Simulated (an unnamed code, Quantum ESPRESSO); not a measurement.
# The work function of K(100), 7 layers, level by level, part 2 of 6

Wanted: work functions and the surface dipole of K(100), 7 layers at several levels, with their cost.

Quantum ESPRESSO 7.5; plane-wave DFT, PBE, GBRV ultrasoft pseudopotentials; geometry and cross-check by the unnamed code with PAW datasets.

So far. Step 2 (Relaxation with the unnamed code):  Held were the atoms numbered 3, 4 and 5; the forces quoted are those on the free ones.

### 3. SCF with pw.x

The work function is the vacuum level less the Fermi level, so the run needs a vacuum wide enough for a flat potential.

Level of this step: plane-wave DFT, PBE, GBRV ultrasoft pseudopotentials (Quantum ESPRESSO 7.5).

File scf.in:

```
&control
  prefix = 'scf'
  outdir = './out'
  pseudo_dir = './pseudo'
  calculation = 'scf'
  tprnfor = .true.
/
&system
  ibrav = 0
  nat = 7
  ntyp = 1
  ecutwfc = 40
  ecutrho = 200
  occupations = 'smearing'
  smearing = 'mv'
  degauss = 0.02
/
&electrons
  conv_thr = 1e-07
  mixing_beta = 0.4
  electron_maxstep = 120
  mixing_mode = 'local-TF'
/
ATOMIC_SPECIES
  K   39.0983  k_pbe_v1.4.uspp.F.UPF
CELL_PARAMETERS angstrom
  5.23000000000000 0.00000000000000 0.00000000000000
  0.00000000000000 5.23000000000000 0.00000000000000
  0.00000000000000 0.00000000000000 31.69000000000000
ATOMIC_POSITIONS crystal
  K   -0.000000000000 -0.000000000000 0.252363736983
  K   0.500000000000 0.500000000000 0.337407630540
  K   0.000000000000 0.000000000000 0.417481855500
  K   0.500000000000 0.500000000000 0.500000000000
  K   0.000000000000 0.000000000000 0.582518144500
  K   0.500000000000 0.500000000000 0.662592348623
  K   0.000000000000 -0.000000000000 0.747636167270
K_POINTS automatic
  4 4 1 0 0 0
```

On the command line:

```sh
OMP_NUM_THREADS=1 mpirun -n 4 pw.x -nk 1 -in scf.in > scf.out
```

Log:

```text
Program PWSCF v.7.5 starts
[citation notice left out]

     Parallel version (MPI & OpenMP), running on       4 processor cores
     Number of MPI processes:                 4
     Threads/MPI process:                     1

     MPI processes distributed on     1 nodes
[...]
Current dimensions of program PWSCF are:
     Max number of different atomic species (ntypx) = 10
     Max number of k-points (npk) =  40000
     Max angular momentum in pseudopotentials (lmaxx) =  4
     Message from routine setup:
     using ibrav=0 with symmetry is DISCOURAGED, use correct ibrav instead

     R & G space division:  proc/nbgrp/npool/nimage =       4
     Subspace diagonalization in iterative solution of the eigenvalue problem:
     a serial algorithm will be used

     Parallelization info
     --------------------
     sticks:   dense  smooth     PW     G-vecs:    dense   smooth      PW
     Min         391     309     88                69895    49953    7687
     Max         392     310     90                69910    49966    7694
     Sum        1565    1237    357               279601   199829   30765

     Using Slab Decomposition

     bravais-lattice index     =            0
     lattice parameter (alat)  =       9.8833  a.u.
     unit-cell volume          =    5849.5468 (a.u.)^3
     number of atoms/cell      =            7
     number of atomic types    =            1
     number of electrons       =        63.00
     number of Kohn-Sham states=           38
     kinetic-energy cutoff     =      40.0000  Ry
     charge density cutoff     =     200.0000  Ry
     scf convergence threshold =      1.0E-07
     mixing beta               =       0.4000
     number of iterations used =            8  local-TF  mixing
     Exchange-correlation=  SLA  PW   PBX  PBC
                           (   1   4   3   4   0   0   0)

     celldm(1)=   9.883268  celldm(2)=   0.000000  celldm(3)=   0.000000
     celldm(4)=   0.000000  celldm(5)=   0.000000  celldm(6)=   0.000000

     crystal axes: (cart. coord. in units of alat)
               a(1) = (   1.000000   0.000000   0.000000 )
               a(2) = (   0.000000   1.000000   0.000000 )
               a(3) = (   0.000000   0.000000   6.059273 )

     reciprocal axes: (cart. coord. in units 2 pi/alat)
               b(1) = (  1.000000  0.000000  0.000000 )
               b(2) = (  0.000000  1.000000  0.000000 )
               b(3) = (  0.000000  0.000000  0.165036 )

     PseudoPot. # 1 for K  read from file:
     ./pseudo/k_pbe_v1.4.uspp.F.UPF
     Pseudo is Ultrasoft + core correction, Zval =  9.0
     Generated by new atomic code, or converted to UPF format
     Using radial grid of  841 points,  6 beta functions with:
                l(1) =   0
                l(2) =   0
                l(3) =   1
                l(4) =   1
                l(5) =   2
                l(6) =   2
     Q(r) pseudized with  6 coefficients,  rinner =    1.500   1.500   1.500
                                                       1.500   1.500

     atomic species   valence    mass     pseudopotential
     K                 9.00    39.09830     K ( 1.00)

     16 Sym. Ops., with inversion, found

   Cartesian axes

     site n.     atom                  positions (alat units)
         1        K      tau(   1) = (   0.0000000   0.0000000   1.5291409  )
         2        K      tau(   2) = (   0.5000000   0.5000000   2.0444451  )
         3        K      tau(   3) = (   0.0000000   0.0000000   2.5296367  )
         4        K      tau(   4) = (   0.5000000   0.5000000   3.0296367  )
         5        K      tau(   5) = (   0.0000000   0.0000000   3.5296367  )
         6        K      tau(   6) = (   0.5000000   0.5000000   4.0148282  )
         7        K      tau(   7) = (   0.0000000   0.0000000   4.5301320  )

     number of k points=     6  Marzari-Vanderbilt smearing, width (Ry)=  0.0200
                       cart. coord. in units 2pi/alat
        k(    1) = (   0.0000000   0.0000000   0.0000000), wk =   0.1250000
        k(    2) = (   0.0000000   0.2500000   0.0000000), wk =   0.5000000
        k(    3) = (   0.0000000  -0.5000000   0.0000000), wk =   0.2500000
        k(    4) = (   0.2500000   0.2500000   0.0000000), wk =   0.5000000
        k(    5) = (   0.2500000  -0.5000000   0.0000000), wk =   0.5000000
        k(    6) = (  -0.5000000  -0.5000000   0.0000000), wk =   0.1250000

     Dense  grid:   279601 G-vectors     FFT dimensions: (  45,  45, 270)

     Smooth grid:   199829 G-vectors     FFT dimensions: (  40,  40, 243)

     Initial potential from superposition of free atoms

     starting charge      59.4761, renormalised to      63.0000

     negative rho (up, down):  2.457E-04 0.000E+00
     Starting wfcs are   56 randomized atomic wfcs

     Self-consistent Calculation

     iteration #  1     ecut=    40.00 Ry     beta= 0.40
     Davidson diagonalization with overlap
     ethr =  1.00E-02,  avg # of iterations =  4.7

     negative rho (up, down):  5.991E-03 0.000E+00

     total energy              =    -399.24124534 Ry
     estimated scf accuracy    <       1.35698821 Ry

     iteration #  2     ecut=    40.00 Ry     beta= 0.40
[...]
negative rho (up, down):  5.119E-02 0.000E+00

[...]
total energy              =    -398.55274517 Ry
     estimated scf accuracy    <       0.93487160 Ry

     iteration #  3     ecut=    40.00 Ry     beta= 0.40
[...]
negative rho (up, down):  5.727E-02 0.000E+00

[...]
total energy              =    -399.10812947 Ry
     estimated scf accuracy    <       0.29010823 Ry

     iteration #  4     ecut=    40.00 Ry     beta= 0.40
[...]
negative rho (up, down):  7.778E-02 0.000E+00

[...]
total energy              =    -399.43057142 Ry
     estimated scf accuracy    <       0.72989991 Ry

     iteration #  5     ecut=    40.00 Ry     beta= 0.40
[...]
negative rho (up, down):  5.733E-02 0.000E+00

[...]
total energy              =    -399.48516154 Ry
     estimated scf accuracy    <       1.59731903 Ry

     iteration #  6     ecut=    40.00 Ry     beta= 0.40
[...]
negative rho (up, down):  2.323E-01 0.000E+00
[...]
total energy              =    -398.93286245 Ry
     estimated scf accuracy    <       1.45253057 Ry

     iteration # 10     ecut=    40.00 Ry     beta= 0.40
[...]
negative rho (up, down):  1.360E-01 0.000E+00

[...]
total energy              =    -398.93310493 Ry
     estimated scf accuracy    <       1.47096009 Ry

     iteration # 11     ecut=    40.00 Ry     beta= 0.40
[...]
negative rho (up, down):  1.164E-01 0.000E+00

[...]
total energy              =    -398.85882430 Ry
     estimated scf accuracy    <       1.35222169 Ry

     iteration # 12     ecut=    40.00 Ry     beta= 0.40
[...]
negative rho (up, down):  1.524E-01 0.000E+00

[...]
total energy              =    -398.91015850 Ry
     estimated scf accuracy    <       0.08991445 Ry

     iteration # 13     ecut=    40.00 Ry     beta= 0.40
[...]
negative rho (up, down):  1.416E-01 0.000E+00

[...]
total energy              =    -398.89362737 Ry
     estimated scf accuracy    <       0.13547398 Ry

     iteration # 14     ecut=    40.00 Ry     beta= 0.40
[...]
negative rho (up, down):  1.224E-01 0.000E+00

[...]
total energy              =    -398.89198693 Ry
     estimated scf accuracy    <       0.04301090 Ry

[...]
iteration # 24     ecut=    40.00 Ry     beta= 0.40
[...]
negative rho (up, down):  2.227E-03 0.000E+00

[...]
total energy              =    -398.88420324 Ry
     estimated scf accuracy    <       0.00015222 Ry

     iteration # 25     ecut=    40.00 Ry     beta= 0.40
[...]
negative rho (up, down):  4.633E-04 0.000E+00

[...]
total energy              =    -398.88417974 Ry
     estimated scf accuracy    <       0.00002262 Ry

     iteration # 26     ecut=    40.00 Ry     beta= 0.40
[...]
c_bands:  1 eigenvalues not converged
[...]
negative rho (up, down):  6.209E-05 0.000E+00

[...]
total energy              =    -398.88418652 Ry
     estimated scf accuracy    <       0.00000208 Ry

     iteration # 27     ecut=    40.00 Ry     beta= 0.40
[...]
c_bands:  1 eigenvalues not converged
[...]
negative rho (up, down):  1.612E-06 0.000E+00

[...]
total energy              =    -398.88418582 Ry
     estimated scf accuracy    <       0.00000174 Ry

     iteration # 28     ecut=    40.00 Ry     beta= 0.40
[...]
negative rho (up, down):  8.392E-07 0.000E+00

[...]
total energy              =    -398.88418586 Ry
     estimated scf accuracy    <       0.00000073 Ry

     iteration # 29     ecut=    40.00 Ry     beta= 0.40
[...]
negative rho (up, down):  5.102E-06 0.000E+00

[...]
total energy              =    -398.88418684 Ry
     estimated scf accuracy    <       0.00000038 Ry

     iteration # 30     ecut=    40.00 Ry     beta= 0.40
[...]
negative rho (up, down):  3.278E-05 0.000E+00

[...]
total energy              =    -398.88418709 Ry
     estimated scf accuracy    <       0.00000017 Ry

     iteration # 31     ecut=    40.00 Ry     beta= 0.40
[...]
negative rho (up, down):  2.076E-05 0.000E+00

[...]
End of self-consistent calculation

          k = 0.0000 0.0000 0.0000 ( 24865 PWs)   bands (ev):

   -32.2897 -32.2897 -31.8818 -31.8816 -31.8813 -31.8332 -31.8331 -15.7712
   -15.7711 -15.7459 -15.7459 -15.7458 -15.7458 -15.3639 -15.3633 -15.3631
   -15.3631 -15.3595 -15.3553 -15.3553 -15.3520 -15.3520 -15.3158 -15.3023
   -15.2978 -15.2978 -15.2930 -15.2930  -1.8639  -1.5988  -1.1561  -0.5747
     0.0695   0.7148   1.3123   1.8579   1.9214   1.9690

          k = 0.0000 0.2500 0.0000 ( 24954 PWs)   bands (ev):

   -32.2896 -32.2896 -31.8815 -31.8814 -31.8812 -31.8331 -31.8331 -15.7709
   -15.7708 -15.7517 -15.7516 -15.7453 -15.7453 -15.3739 -15.3709 -15.3637
   -15.3636 -15.3596 -15.3588 -15.3531 -15.3526 -15.3516 -15.3088 -15.3063
   -15.2995 -15.2988 -15.2968 -15.2952  -1.4738  -1.2175  -0.7895  -0.2246
     0.4005   1.0171   1.1169   1.3326   1.6111   1.6758

          k = 0.0000-0.5000 0.0000 ( 24980 PWs)   bands (ev):

   -32.2895 -32.2895 -31.8813 -31.8812 -31.8810 -31.8332 -31.8330 -15.7706
   -15.7705 -15.7573 -15.7571 -15.7448 -15.7448 -15.3821 -15.3766 -15.3696
   -15.3659 -15.3647 -15.3541 -15.3507 -15.3506 -15.3503 -15.3065 -15.3058
   -15.3017 -15.3014 -15.3011 -15.2958  -0.3874  -0.3772  -0.1669  -0.1332
     0.2089   0.2573   0.6398   0.8800   1.2854   1.3896

          k = 0.2500 0.2500 0.0000 ( 24984 PWs)   bands (ev):

   -32.2895 -32.2895 -31.8814 -31.8812 -31.8810 -31.8331 -31.8330 -15.7703
   -15.7703 -15.7511 -15.7511 -15.7510 -15.7509 -15.3719 -15.3705 -15.3687
   -15.3629 -15.3621 -15.3619 -15.3578 -15.3572 -15.3519 -15.3077 -15.3061
   -15.3035 -15.3015 -15.2981 -15.2948  -1.0972  -0.8468  -0.4294   0.1226
     0.7279   1.2880   1.3379   1.4702   1.4930   1.8527

          k = 0.2500-0.5000 0.0000 ( 25058 PWs)   bands (ev):

   -32.2894 -32.2893 -31.8812 -31.8811 -31.8809 -31.8330 -31.8329 -15.7698
   -15.7698 -15.7568 -15.7567 -15.7506 -15.7505 -15.3769 -15.3721 -15.3716
   -15.3695 -15.3692 -15.3587 -15.3571 -15.3564 -15.3493 -15.3107 -15.3088
   -15.3018 -15.3007 -15.2999 -15.2988  -0.0517  -0.0382   0.1681   0.2055
     0.5470   0.5895   1.0377   1.1018   1.5717   1.6387

          k =-0.5000-0.5000 0.0000 ( 25068 PWs)   bands (ev):

   -32.2892 -32.2892 -31.8810 -31.8810 -31.8808 -31.8329 -31.8328 -15.7690
   -15.7689 -15.7563 -15.7563 -15.7561 -15.7561 -15.3810 -15.3810 -15.3692
   -15.3692 -15.3626 -15.3626 -15.3599 -15.3578 -15.3478 -15.3178 -15.3121
   -15.3052 -15.3052 -15.2965 -15.2965   0.7635   0.8020   0.9918   0.9918
     1.0094   1.1001   1.1328   1.1328   1.3896   1.3897

     the Fermi energy is     0.1814 ev

!    total energy              =    -398.88418722 Ry
     estimated scf accuracy    <       0.00000004 Ry
     smearing contrib. (-TS)   =      -0.00192849 Ry
     internal energy E=F+TS    =    -398.88225872 Ry

     The total energy is F=E-TS. E is the sum of the following terms:
     one-electron contribution =   -1200.83315385 Ry
     hartree contribution      =     599.19246968 Ry
     xc contribution           =     -62.72494948 Ry
     ewald contribution        =     265.48337493 Ry

     convergence has been achieved in  31 iterations

     negative rho (up, down):  2.076E-05 0.000E+00

     Forces acting on atoms (cartesian axes, Ry/au):

     atom    1 type  1   force =     0.00000000    0.00000000    0.00040769
     atom    2 type  1   force =     0.00000000    0.00000000    0.00039544
     atom    3 type  1   force =     0.00000000    0.00000000    0.00014153
     atom    4 type  1   force =     0.00000000    0.00000000    0.00000000
     atom    5 type  1   force =     0.00000000    0.00000000   -0.00014153
     atom    6 type  1   force =     0.00000000    0.00000000   -0.00039544
     atom    7 type  1   force =     0.00000000    0.00000000   -0.00040769

     Total force =     0.000828     Total SCF correction =     0.000375
     SCF correction compared to forces is large: reduce conv_thr to get better values

[...]
=------------------------------------------------------------------------------=
   JOB DONE.
=------------------------------------------------------------------------------=
```

This step gave:

| Item | Value |
| --- | --- |
| free energy | -5427.0958 eV |
| Fermi energy | 0.1814 eV |

The run needed 31 iterations to bring the estimated error under 1e-07 Ry; the largest force on any atom, held or free, is 0.01 eV/Å.

### 4. Electrostatic potential

The vacuum level is read from the electrostatic potential (plot_num = 11), averaged over planes.

File pot.in:

```
&inputpp
  prefix = 'scf'
  outdir = './out'
  filplot = 'pot.dat'
  plot_num = 11
/
```

On the command line:

```sh
OMP_NUM_THREADS=1 mpirun -n 4 pp.x -in pot.in > pot.out
```

Log:

```text
[banner, memory and clock lines left out]
Program POST-PROC v.7.5 starts

          URL

     ./out/scf.save/

     IMPORTANT: XC functional enforced from input :
     Exchange-correlation= PBE
                           (   1   4   3   4   0   0   0)
     Any further DFT definition will be discarded
     Please, verify this is what you really want

     negative rho (up, down):  2.076E-05 0.000E+00

     Calling punch_plot, plot_num =  11
     Writing data to file  pot.dat
     Message from routine chdens:
     namelist plot not found or invalid, exiting
```

Numbers from this step:

```
work function of the upper face                                       : 2.216 eV
slope of the potential above                                          : 0.003762 eV/Å
upper vacuum line continued to the top atoms, over the Fermi level    : 2.197 eV
work function of the lower face                                       : 2.217 eV
slope of the potential below                                          : -0.002674 eV/Å
lower vacuum line continued to the bottom atoms, over the Fermi level : 2.202 eV
```

The potential energy, planar mean oscillates, so the rows of the table below give means over windows of 2.58 Å about each position, cut where the curve ends. Its maxima inside the range that stand out by 2 % of the span (Å: eV): 9.4: 1.05, 12.0: 0.891, 14.6: 0.997, 17.1: 0.997, 19.7: 0.891, 22.3: 1.05. Its minima: 8.0: -4.94, 10.7: -4.72, 13.3: -4.65, 15.8: -4.77, 18.4: -4.65, 21.0: -4.72, 23.7: -4.94.

Electrostatic potential energy of an electron; zero at the Fermi level. The potential energy, planar mean by z; means over each step:

```csv
z (Å),"potential energy, planar mean (eV)"
1.29,2.22
3.87,2.19
6.45,0.920
9.03,-1.05
11.61,-1.27
14.19,-1.10
16.77,-1.13
19.35,-1.25
21.93,-1.03
24.51,-0.795
27.09,2.14
29.67,2.22
```

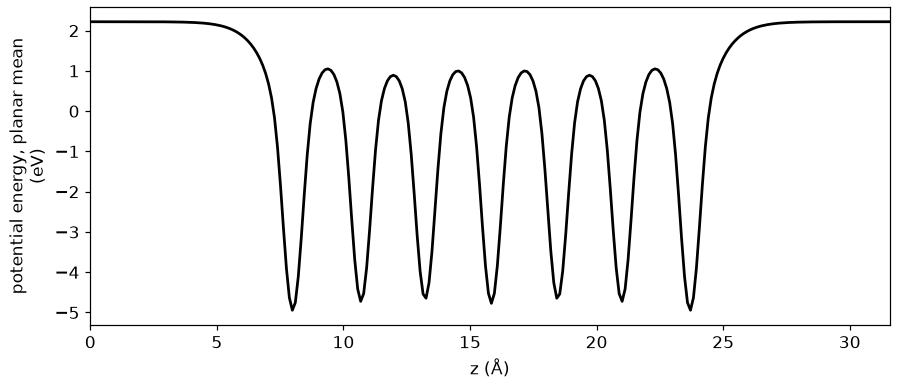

Potential energy, planar mean against z.

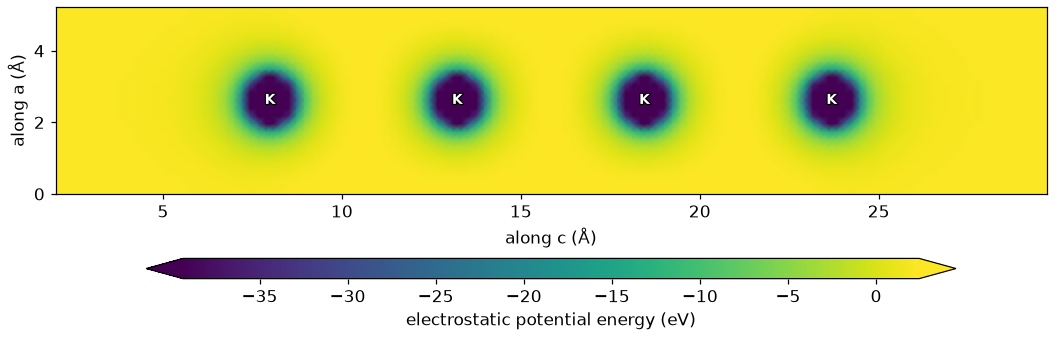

Electrostatic potential energy in the ca plane at fractional y = 0.000, with atoms of K within 0.2 Å of it. With pseudopotentials it is smooth inside the atoms' cores, unlike the true potential. The map starts off the cell's origin, so that atoms lie inside it. The far vacuum is left out of the map.

A straight line through the vacuum has a slope of 4 meV/Å; the tail of the density may enter that fit.

### 5. Planar and running averages

A running mean over one period damps the atomic wiggles and leaves the mean of this pseudopotential's potential.

File avg.in:

```
1
pot.dat
1.0
485
3
4.9416338159
```

On the command line:

```sh
OMP_NUM_THREADS=1 average.x < avg.in > avg.out
```

Log:

```text
[banner, memory and clock lines left out]
Program AVERAGE v.7.5 starts

          URL

     Reading header from file  pot.dat
     Reading data from file  pot.dat
     Output written to file avg.dat

[...]
```

Read from the output:

| Property | Result |
| --- | --- |
| average.x's running mean inside the slab, on the run's own zero | -0.9867 eV |
| mean potential by an exact Fourier window inside the slab, on the run's own zero | -0.9866 eV |

The potential energy (planar mean) oscillates, so the rows of the table below give means over windows of 2.61 Å about each position, cut where the curve ends. Its maxima inside the range that stand out by 2 % of the span (Å: eV): 9.3: 1.05, 12.0: 0.890, 14.5: 0.998, 17.2: 0.998, 19.7: 0.890, 22.3: 1.05. Its minima: 8.0: -4.92, 10.7: -4.72, 13.3: -4.64, 15.9: -4.75, 18.5: -4.65, 21.0: -4.72, 23.7: -4.94.

Electrostatic potential energy of an electron; zero at the Fermi level; window 2.6150 Å. Table of potential energy by z; means over each step:

```csv
z (Å),planar mean (eV),running mean (eV)
1.30,2.22,2.22
3.92,2.19,2.17
6.53,0.719,0.517
9.14,-1.04,-1.13
11.75,-1.31,-1.22
14.36,-1.13,-1.14
16.97,-1.14,-1.15
19.58,-1.31,-1.22
22.19,-1.00,-1.12
24.80,-0.240,0.0619
27.41,2.17,2.14
30.02,2.22,2.22
```

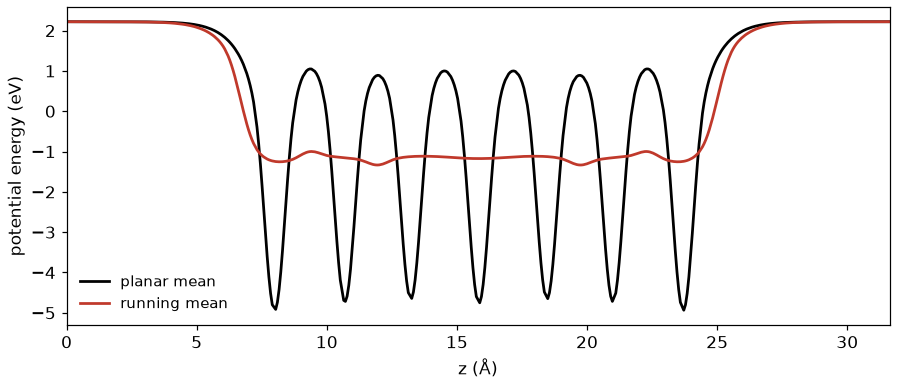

Potential energy, plotted against z.

Where the running mean is not flat inside, average.x's window, rounded to the grid, doesn't match the spacings there.

(Part 2 of 6 ends here.)

[Logs are printed without paths, hosts, clocks, repeated set-up lines and the standing remarks that a program may print on its own settings, such as how far it seeks lower states.]

[Hosts, paths, dates, database ids (printed as entryN), source tags and the programs' standing remarks are cut or masked in the printed files.]

[Maps of the electrostatic potential energy from the unnamed code leave out the sawtooth potential of an applied field or a dipole correction, so their vacuum need not be flat; planar profiles and work functions include it.]
